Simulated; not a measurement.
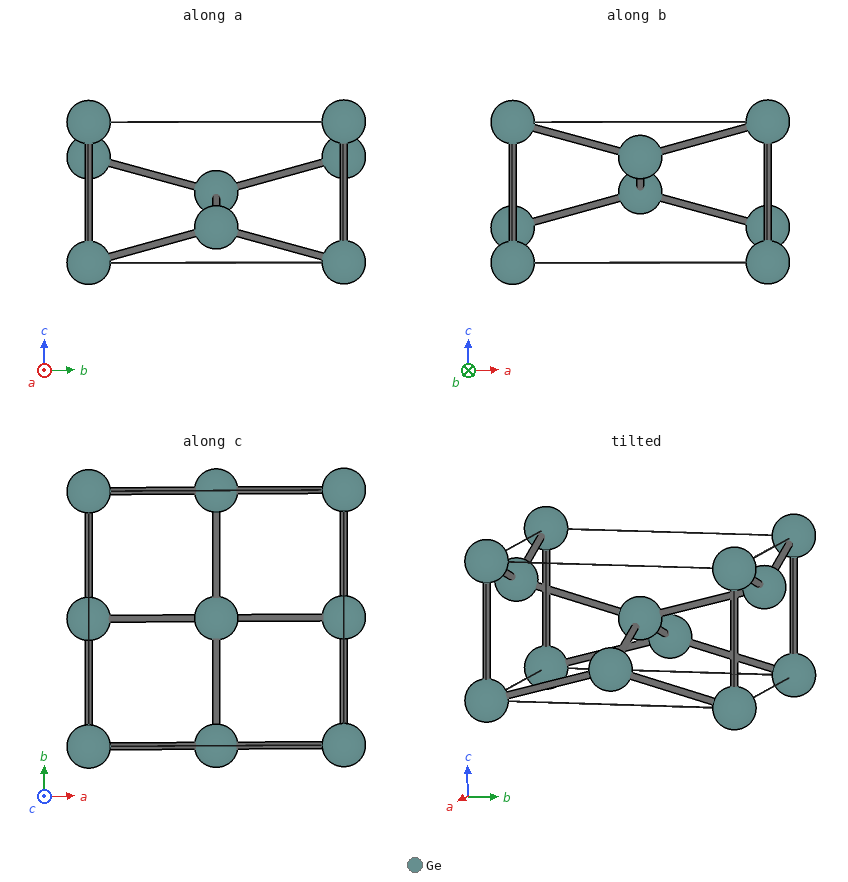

A ball-and-stick rendering, viewed along the a axis, along the b axis, along the c axis and slightly off an axis. The drawn cell (a repeat of the simulation cell) is outlined; an atom on or near a face, edge or corner is repeated at each equivalent position.

Lattice parameters: a = 5.156 Å, b = 5.156 Å, c = 2.841 Å, α = 89.89°, β = 89.89°, γ = 89.67°. Put a along x and b in the xy plane.

**Record the structure as a POSCAR file.**

```
Ge
1.0
     5.156    0.000    0.000
     0.029    5.155    0.000
     0.006    0.006    2.841
Ge
4
Direct
  0.0000 0.9998 0.0001
  0.4998 0.0000 0.7501
  0.5000 0.4998 0.5001
  0.9998 0.5000 0.2501
```

The cell started as a structure type filled with this element by a generator (whether the element takes this form wasn't checked). Earlier steps of the study may have refined or changed the cell and positions. An electronic-structure calculation with the program was run on it.

The revPBE equation of state behind this (2 atoms in its input) took 7 s of wall time on 2 threads of Arm Neoverse V2. The host was shared with other jobs. The program was a development build.
